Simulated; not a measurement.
BaTiO₃

Input

```
crystal:
  lattice:
    - [2.8173456215, 1.626595253, 4.6170016261]
    - [-2.8173456215, 1.626595253, 4.6170016261]
    - [0.0, -3.253190506, 4.6170016261]
  atoms:
    - { symbol: Ba, position: [0.7411906262, 0.7411906262, 0.7411906262] }
    - { symbol: Ba, position: [0.2411906262, 0.2411906262, 0.2411906262] }
    - { symbol: Ti, position: [0.9856640539, 0.9856640539, 0.9856640539] }
    - { symbol: Ti, position: [0.4856640539, 0.4856640539, 0.4856640539] }
    - { symbol: O, position: [0.7440106448, 0.2503079797, 0.2503276954] }
    - { symbol: O, position: [0.2503276954, 0.7440106448, 0.2503079797] }
    - { symbol: O, position: [0.2503079797, 0.2503276954, 0.7440106448] }
    - { symbol: O, position: [0.7503079797, 0.2440106448, 0.7503276954] }
    - { symbol: O, position: [0.2440106448, 0.7503276954, 0.7503079797] }
    - { symbol: O, position: [0.7503276954, 0.7503079797, 0.2440106448] }
kpoints:
  mp_grid: { grid: [6, 6, 6] }
hamiltonian:
  xc: r2scan
  dispersion: rvv10
scf:
  occupations: { method: fermi_dirac, width: 0.03 }
relax:
  f_tol: 0.01
  cell: {}
  max_steps: 120
output:
  write_density: true
  write_potential: true
  elf: true
  volumetric_format: npy
```

Launched as:

```sh
dft run input.yaml --threads 4 --pin off --max-ram 4608MiB --backend cpu --events-out ev --progress --plain --runs-dir out
```

The fields are those of the run's last geometry, not of the input's.

Space group R3m; a structure from a database of computed crystals, not necessarily the ambient phase; started from the NaNbO3-161 prototype, which need not be the ambient phase; computed without spin polarisation.

Theory: DFT, r2SCAN+rVV10, plane waves, PAW.

> What can the converged valence pseudo-density and electron localisation function tell about the bonding?

Ti–O (1.88 Å): the density is about 0.86 e/Å³ at the midpoint; the ELF peaks at about 0.80 in the valence shell of O, 0.6 Å from its nucleus, and is about 0.25 at the midpoint: no shared electron pair shows on this line.
Ba–O (2.77 Å): ρ at the midpoint is about 0.22 e/Å³, with its minimum of 0.19 e/Å³ about 1.5 Å from Ba; the ELF is about 0.15 at the midpoint: an ionic contact with no shared pair.
Ti–O (2.13 Å): the density is about 0.45 e/Å³ at the midpoint; the ELF peaks at about 0.85 in the valence shell of O, 0.6 Å from its nucleus, and is about 0.15 at the midpoint; no shared electron pair shows on this line.
Ba–O (2.90 Å): ρ is about 0.17 e/Å³ halfway; the ELF is about 0.10 at the midpoint (a closed-shell, largely ionic contact).

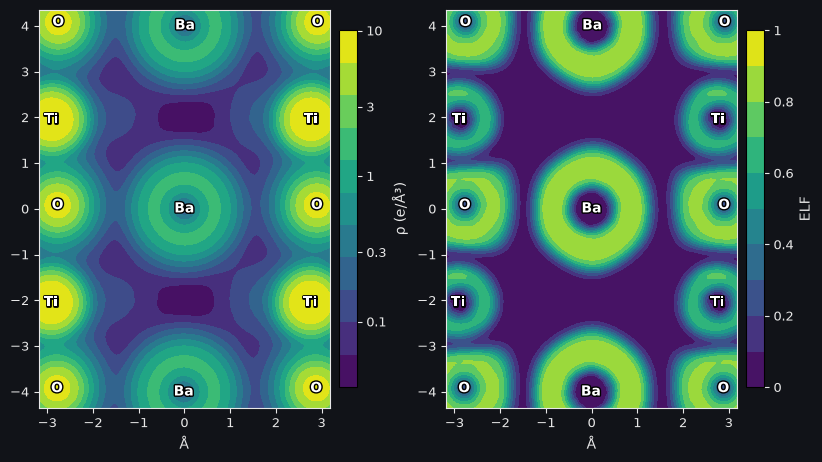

Computed valence pseudo-density and electron localisation function on the (11̄0) plane of the calculation cell, in this order. 

Cost: the r2SCAN+rVV10 relaxation behind this (10 atoms in its input) took 2.4 min of wall time on 4 threads of Arm Neoverse N1, with a peak memory of 1 GiB. The host was shared, and the program was a development build.
